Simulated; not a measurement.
**Run report: LiBr, geometry relaxation (part 1 of 2)**

The run: geometry relaxation of LiBr (P6₃mc, 4 atoms in the cell). Method and program: DFT, HSE06, plane waves, PAW, no spin polarisation (unnamed code).

The structure was built on a prototype by a generator. The geometry comes from this level: r2SCAN.

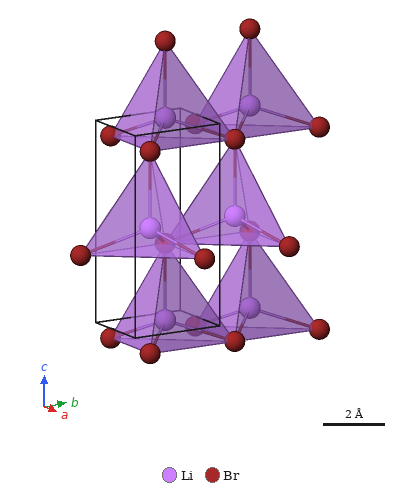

*The starting structure (polyhedral view of the cell of the calculation, repeated 1 × 2 × 1, seen slightly off an axis; polyhedra are completed across the faces of the cell). An atom can appear more than once, as a periodic image.*

## Input
```yaml
crystal:
  lattice:
    - [4.1577479323, 0.0, 0.0]
    - [-2.0788739662, 3.6007153319, 0.0]
    - [0.0, 0.0, 6.686672875]
  atoms:
    - { symbol: Li, position: [0.3333333333, 0.6666666667, -0.0022693069] }
    - { symbol: Li, position: [0.6666666667, 0.3333333333, 0.4977306931] }
    - { symbol: Br, position: [0.3333333333, 0.6666666667, 0.3772693069] }
    - { symbol: Br, position: [0.6666666667, 0.3333333333, 0.8772693069] }
kpoints:
  mp_grid: { grid: [6, 6, 2] }
hamiltonian:
  xc: hse06
scf:
  occupations: { method: fermi_dirac, width: 0.02 }
relax:
  f_tol: 0.005
  cell: {}
```

Run on 2 threads of Arm Neoverse V2, 24 GiB of memory available, shared host.

Launched with:
```bash
dft run input.yaml --threads 2 --pin off --max-ram 2211MiB --backend cpu --events-out ev --progress --plain --runs-dir out
```

## What the program printed
```
Engine: dft, aarch64-unknown-linux-gnu
Pseudopotentials: kind: paw
Pseudopotential: Li, paw, valence charge 3, recommended cutoff 420 eV (normal), Li.paw
Pseudopotential: Br, paw, valence charge 7, recommended cutoff 420 eV (normal), Br.paw
Functional definition: HSE06
  parameter a = 0.25
  parameter omega = 0.11/bohr
  exchange = pbe_x - a*pbe_x_sr(omega) + a*exact_x_sr(omega)
  correlation = pbe_c
Crystal: 4 atoms, lattice volume = 100.105 Å³
Basis set: ecut = 420 eV, 1949 PW (Γ), exchange–correlation on 60×60×90 points (8 copies of the dense FFT grid, shifted against one another)
Bands: 14, of which v1, the nominal top of the filled ones, is band 10 counted from 1 (9 counted from 0)
Symmetry: 12 space group operations
Space group: P63mc (ITA 186), of the structure as read, at distance tolerance 4.6e-5 Å
k-points: 14 of 72
Non-local potential: Li, projectors of the file, l = 0: 3, l = 1: 2, l = 2: 1
Non-local potential: Br, projectors of the file, l = 0: 2, l = 1: 2, l = 2: 2
PAW form: soft (Blöchl's): semilocal exchange-correlation on the pseudo side does not see the compensation charge
PAW frozen core: Br, regenerated for the run's functional, and the local potential with it (the file was generated under x = pbe(κ = 0.804, μ = 0.2195149727645171), c = pbe(β = 0.06672455060314922))
PAW one-centre angular grid: Li, 110 points (default); XC on 96 Gauss nodes
PAW one-centre angular grid: Br, 110 points (default); XC on 64 Gauss nodes
Initial density: superposition of atomic densities (neutral atoms: chi_scale 0, normalization atom), corrected by the library's trained network
Initial wavefunctions: pseudopotential atomic-orbital guess
Functional: x = pbe(κ = 0.804, μ = 0.2195149727645171), c = pbe(β = 0.06672455060314922), warm-up for x = pbe(κ = 0.804, μ = 0.2195149727645171) + 0.25 (exact − pbe) at short range (hse, ω = 0.20786987370883472 Å⁻¹), c = pbe(β = 0.06672455060314922); HSE06 as pw.x's `hse` composes it (authors' and Libxc's form: `xc: wpbeh`)
SCF iter   1: F=—  HF=-5982.020256 eV  |F-HF|=—  |Δ(HF+E_count)|=         —  Δρ=1.23e-3  dr2=2.16e-3  ethr=1.77e-3  ⟨swp⟩=13.0  Hψ=1090  notcnv=0
preconditioner: auto → none  [insulator: Δε(μ)=4.953 eV  Ē_g=11.597 eV  σ=0.020 eV  W_gap=1.00  n_scr=22 (ndim 8)  ℏωp=14.8 eV  f_vac=0.036  D(μ)=0.00/eV (n_scr^D=0)]
iter 2 solved again at ethr=2.29e-7 eV; its pass at ethr=1.08e-5 eV (dr2=4.57e-5 eV) is discarded
SCF iter   2: F=—  HF=-5982.019920 eV  |F-HF|=—  |Δ(HF+E_count)|=   3.36e-4  Δρ=2.89e-4  dr2=4.53e-5  ethr=2.29e-7  ⟨swp⟩=3.4  Hψ=1004  notcnv=0  defer=5
SCF iter   3: F=—  HF=-5982.019920 eV  |F-HF|=—  |Δ(HF+E_count)|=   3.03e-7  Δρ=1.12e-4  dr2=6.47e-6  ethr=2.26e-7  ⟨swp⟩=3.1  Hψ=428  notcnv=0  defer=2
SCF iter   4: F=—  HF=-5982.019924 eV  |F-HF|=—  |Δ(HF+E_count)|=   4.06e-6  Δρ=1.78e-5  dr2=1.40e-7  ethr=3.23e-8  ⟨swp⟩=3.1  Hψ=403  notcnv=0  defer=1
SCF iter   5: F=—  HF=-5982.019925 eV  |F-HF|=—  |Δ(HF+E_count)|=   2.43e-7  Δρ=1.67e-6  dr2=1.99e-9  ethr=6.99e-10  ⟨swp⟩=4.0  Hψ=476  notcnv=0
SCF iter   6: F=—  HF=-5982.019925 eV  |F-HF|=—  |Δ(HF+E_count)|=   5.89e-9  Δρ=4.19e-7  dr2=1.71e-10  ethr=9.94e-12  ⟨swp⟩=3.2  Hψ=451  notcnv=0
SCF iter   7: F=-5982.019925 eV  HF=-5982.019925 eV  |F-HF|=2.73e-12  |Δ(HF+E_count)|=  2.09e-11  Δρ=1.26e-7  dr2=1.03e-11  ethr=1.00e-12  ⟨swp⟩=3.1  Hψ=428  notcnv=0
SCF 1 converged in 7 iterations: F = -5982.019925 eV  dr2 = 1.03e-11
  greatest PAW one-centre occupation: 1.000 electrons in one spin orbital (limit 2), on the Li atom at site 1 (counted from 0), in its partial waves of l = 0
Initial density: handed on by an earlier stage of this run
Initial wavefunctions: those handed on with the density
Functional: x = pbe(κ = 0.804, μ = 0.2195149727645171) + 0.25 (exact − pbe) at short range (hse, ω = 0.20786987370883472 Å⁻¹), c = pbe(β = 0.06672455060314922); HSE06 as pw.x's `hse` composes it (authors' and Libxc's form: `xc: wpbeh`)
Exchange kernel: α = 0.2500, screened, ω = 0.2079 Å⁻¹, Wigner–Seitz truncation, v(0) = 1033.4947 eV·Å³, q-mesh 6×6×2, nearest image of the exchange supercell L = 13.37 Å, pair-density grid 20×20×30, without the augmentation charges, whose exchange is taken in its separable form by FFT convolution over the k-point mesh (sized by the pseudopotential files, 25×25×45 at the most), smooth part of the exact exchange by density-matrix convolution
Frozen-core exchange: fock
iter 1 solved again at ethr=1.75e-5 eV; its pass at ethr=1.00e-1 eV (dr2=3.49e-3 eV) is discarded
SCF iter   1: F=—  HF=-5986.200524 eV  |F-HF|=—  |Δ(HF+E_count)|=         —  Δρ=2.83e-3  dr2=5.33e-3  ethr=1.75e-5  ⟨swp⟩=5.9  Hψ=1186  notcnv=0
preconditioner: auto → none  [insulator: Δε(μ)=6.138 eV  Ē_g=13.182 eV  σ=0.020 eV  W_gap=1.00  n_scr=22 (ndim 8)  ℏωp=14.8 eV  f_vac=0.035  D(μ)=0.00/eV (n_scr^D=0)]
SCF iter   2: F=—  HF=-5986.198859 eV  |F-HF|=—  |Δ(HF+E_count)|=   1.66e-3  Δρ=1.32e-3  dr2=1.15e-3  ethr=1.75e-5  ⟨swp⟩=2.0  Hψ=344  notcnv=0
SCF iter   3: F=—  HF=-5986.201249 eV  |F-HF|=—  |Δ(HF+E_count)|=   2.39e-3  Δρ=2.88e-4  dr2=1.31e-4  ethr=4.57e-6  ⟨swp⟩=3.4  Hψ=510  notcnv=0
SCF iter   4: F=—  HF=-5986.201213 eV  |F-HF|=—  |Δ(HF+E_count)|=   3.65e-5  Δρ=5.52e-5  dr2=2.50e-6  ethr=6.03e-7  ⟨swp⟩=3.0  Hψ=421  notcnv=0
SCF iter   5: F=-5986.201228 eV  HF=-5986.201228 eV  |F-HF|=7.16e-8  |Δ(HF+E_count)|=   1.52e-5  Δρ=2.04e-5  dr2=6.68e-7  ethr=5.62e-9  ⟨swp⟩=4.0  Hψ=543  notcnv=0
SCF 2 stopped early in 5 iterations: F = -5986.201228 eV  dr2 = 6.68e-7
  Residual-converged pass: ⟨swp⟩=3.3  Hψ=482  notcnv=0  max |occ|·‖R‖ = 6.2e-6 eV (tolerance 6.7e-6 eV)  dr2=6.66e-7  dr2_onsite=2.61e-8  max |Δocc| = 0.0e0
  greatest PAW one-centre occupation: 0.999 electrons in one spin orbital (limit 2), on the Li atom at site 1 (counted from 0), in its partial waves of l = 0
hybrid outer 1: dexx = +3.492e-3 eV, tail = 1.73e-5 eV
Exchange kernel: α = 0.2500, screened, ω = 0.2079 Å⁻¹, Wigner–Seitz truncation, v(0) = 1033.4947 eV·Å³, q-mesh 6×6×2, nearest image of the exchange supercell L = 13.37 Å, pair-density grid 20×20×30, without the augmentation charges, whose exchange is taken in its separable form by FFT convolution over the k-point mesh (sized by the pseudopotential files, 25×25×45 at the most), smooth part of the exact exchange by density-matrix convolution
Frozen-core exchange: fock
SCF iter   1: F=—  HF=-5986.201737 eV  |F-HF|=—  |Δ(HF+E_count)|=         —  Δρ=3.23e-5  dr2=4.65e-7  ethr=4.32e-7  ⟨swp⟩=5.1  Hψ=606  notcnv=0
preconditioner: auto → none  [insulator: Δε(μ)=6.154 eV  Ē_g=13.180 eV  σ=0.020 eV  W_gap=1.00  n_scr=22 (ndim 8)  ℏωp=14.8 eV  f_vac=0.039  D(μ)=0.00/eV (n_scr^D=0)]
SCF iter   2: F=—  HF=-5986.201737 eV  |F-HF|=—  |Δ(HF+E_count)|=   2.25e-8  Δρ=9.12e-6  dr2=4.32e-8  ethr=2.28e-9  ⟨swp⟩=3.5  Hψ=440  notcnv=0
SCF iter   3: F=—  HF=-5986.201737 eV  |F-HF|=—  |Δ(HF+E_count)|=   5.51e-9  Δρ=2.74e-6  dr2=1.45e-8  ethr=1.71e-10  ⟨swp⟩=3.0  Hψ=471  notcnv=0
SCF iter   4: F=—  HF=-5986.201737 eV  |F-HF|=—  |Δ(HF+E_count)|=   1.98e-8  Δρ=1.27e-6  dr2=6.19e-9  ethr=4.39e-11  ⟨swp⟩=3.0  Hψ=447  notcnv=0
SCF iter   5: F=—  HF=-5986.201737 eV  |F-HF|=—  |Δ(HF+E_count)|=   8.53e-9  Δρ=4.70e-7  dr2=2.83e-10  ethr=1.20e-11  ⟨swp⟩=3.1  Hψ=419  notcnv=0  defer=1
SCF iter   6: F=-5986.201737 eV  HF=-5986.201737 eV  |F-HF|=1.27e-11  |Δ(HF+E_count)|=   1.18e-9  Δρ=1.56e-7  dr2=2.20e-11  ethr=1.38e-12  ⟨swp⟩=3.1  Hψ=441  notcnv=0
SCF 3 converged in 6 iterations: F = -5986.201737 eV  dr2 = 2.20e-11
  Residual-converged pass: ⟨swp⟩=4.0  Hψ=491  notcnv=0  max |occ|·‖R‖ = 1.3e-7 eV (tolerance 1.3e-7 eV)  dr2=2.20e-11  dr2_onsite=2.60e-12  max |Δocc| = 0.0e0
hybrid outer 2: dexx = +2.057e-7 eV, tail = 5.81e-9 eV, Δε = 1.05e-3 eV (about 3.52e-5 eV left of the loop's levels), ΔF = 2.92e-4 eV/Å (tail 1.66e-4)
Exchange kernel: α = 0.2500, screened, ω = 0.2079 Å⁻¹, Wigner–Seitz truncation, v(0) = 1033.4947 eV·Å³, q-mesh 6×6×2, nearest image of the exchange supercell L = 13.37 Å, pair-density grid 20×20×30, without the augmentation charges, whose exchange is taken in its separable form by FFT convolution over the k-point mesh (sized by the pseudopotential files, 25×25×45 at the most), smooth part of the exact exchange by density-matrix convolution
Frozen-core exchange: fock
SCF iter   1: F=—  HF=-5986.201737 eV  |F-HF|=—  |Δ(HF+E_count)|=         —  Δρ=6.57e-7  dr2=1.05e-10  ethr=1.45e-10  ⟨swp⟩=8.9  Hψ=766  notcnv=0
SCF iter   2: F=-5986.201737 eV  HF=-5986.201737 eV  |F-HF|=2.73e-12  |Δ(HF+E_count)|=  3.54e-10  Δρ=3.25e-7  dr2=2.58e-11  ethr=1.00e-12  ⟨swp⟩=2.8  Hψ=365  notcnv=0
SCF 4 converged in 2 iterations: F = -5986.201737 eV  dr2 = 2.58e-11
  Residual-converged pass: ⟨swp⟩=3.8  Hψ=495  notcnv=0  max |occ|·‖R‖ = 1.3e-7 eV (tolerance 1.3e-7 eV)  dr2=2.70e-11  dr2_onsite=8.73e-12  max |Δocc| = 0.0e0
hybrid outer 3: dexx = +9.722e-11 eV, tail = 6.95e-11 eV, Δε = 1.75e-5 eV (about 1.90e-6 eV left of the loop's levels), ΔF = 3.41e-6 eV/Å (tail 2.24e-5)
relax step   1: F+E_penalty+E_count = -5986.20173693 eV  Δ(F+E_penalty+E_count) = +0.000e0 eV  max|allowed force component| = 1.892e-4 eV/Å  Δτ_max = 0.0000 Å  P = +0.107 GPa  Ω = 100.105 Å³  (20 SCF iters, accepted)
Crystal: 4 atoms, lattice volume = 100.489 Å³
Basis set: ecut = 420 eV, 1961 PW (Γ), exchange–correlation on 60×60×90 points (8 copies of the dense FFT grid, shifted against one another)
Exchange kernel: α = 0.2500, screened, ω = 0.2079 Å⁻¹, Wigner–Seitz truncation, v(0) = 1033.5971 eV·Å³, q-mesh 6×6×2, nearest image of the exchange supercell L = 13.39 Å, pair-density grid 20×20×30, without the augmentation charges, whose exchange is taken in its separable form by FFT convolution over the k-point mesh (sized by the pseudopotential files, 25×25×45 at the most), smooth part of the exact exchange by density-matrix convolution
Frozen-core exchange: fock
iter 1 solved again at ethr=2.78e-6 eV; its pass at ethr=1.00e-1 eV (dr2=5.56e-4 eV) is discarded
SCF iter   1: F=—  HF=-5986.201545 eV  |F-HF|=—  |Δ(HF+E_count)|=         —  Δρ=1.42e-4  dr2=3.39e-5  ethr=2.78e-6  ⟨swp⟩=4.3  Hψ=894  notcnv=0
preconditioner: auto → none  [insulator: Δε(μ)=6.144 eV  Ē_g=13.165 eV  σ=0.020 eV  W_gap=1.00  n_scr=22 (ndim 8)  ℏωp=14.8 eV  f_vac=0.040  D(μ)=0.00/eV (n_scr^D=0)]
SCF iter   2: F=—  HF=-5986.201531 eV  |F-HF|=—  |Δ(HF+E_count)|=   1.36e-5  Δρ=4.85e-5  dr2=2.34e-5  ethr=1.54e-7  ⟨swp⟩=3.0  Hψ=390  notcnv=0
SCF iter   3: F=—  HF=-5986.201792 eV  |F-HF|=—  |Δ(HF+E_count)|=   2.62e-4  Δρ=1.07e-4  dr2=1.47e-5  ethr=1.84e-8  ⟨swp⟩=4.0  Hψ=616  notcnv=0
SCF iter   4: F=—  HF=-5986.201785 eV  |F-HF|=—  |Δ(HF+E_count)|=   7.68e-6  Δρ=1.63e-5  dr2=6.44e-7  ethr=1.84e-8  ⟨swp⟩=3.0  Hψ=476  notcnv=0
iter 5 solved again at ethr=5.41e-11 eV; its pass at ethr=2.37e-9 eV (dr2=1.08e-8 eV) is discarded
SCF iter   5: F=—  HF=-5986.201785 eV  |F-HF|=—  |Δ(HF+E_count)|=   3.70e-8  Δρ=3.23e-6  dr2=1.59e-7  ethr=5.41e-11  ⟨swp⟩=2.0  Hψ=756  notcnv=0
Mixer restart at iter 5: flushing history
SCF iter   6: F=—  HF=-5986.201785 eV  |F-HF|=—  |Δ(HF+E_count)|=   5.12e-7  Δρ=1.09e-5  dr2=1.59e-7  ethr=5.41e-11  ⟨swp⟩=4.3  Hψ=621  notcnv=0
SCF iter   7: F=-5986.201785 eV  HF=-5986.201785 eV  |F-HF|=6.37e-9  |Δ(HF+E_count)|=   2.38e-7  Δρ=1.98e-6  dr2=6.46e-9  ethr=5.41e-11  ⟨swp⟩=4.0  Hψ=561  notcnv=0
SCF 5 stopped early in 7 iterations: F = -5986.201785 eV  dr2 = 6.46e-9
  Residual-converged pass: ⟨swp⟩=2.0  Hψ=307  notcnv=0  max |occ|·‖R‖ = 6.1e-6 eV (tolerance 6.7e-6 eV)  dr2=6.44e-9  dr2_onsite=1.26e-9  max |Δocc| = 0.0e0
hybrid outer 1: dexx = +2.855e-4 eV, tail = 6.85e-7 eV
Exchange kernel: α = 0.2500, screened, ω = 0.2079 Å⁻¹, Wigner–Seitz truncation, v(0) = 1033.5971 eV·Å³, q-mesh 6×6×2, nearest image of the exchange supercell L = 13.39 Å, pair-density grid 20×20×30, without the augmentation charges, whose exchange is taken in its separable form by FFT convolution over the k-point mesh (sized by the pseudopotential files, 25×25×45 at the most), smooth part of the exact exchange by density-matrix convolution
Frozen-core exchange: fock
```

Run time: the HSE06 relaxation behind this (4 atoms in its input) needed 49 s of wall time on 2 threads of Arm Neoverse V2. The machine was shared, and the unnamed code was a development build.
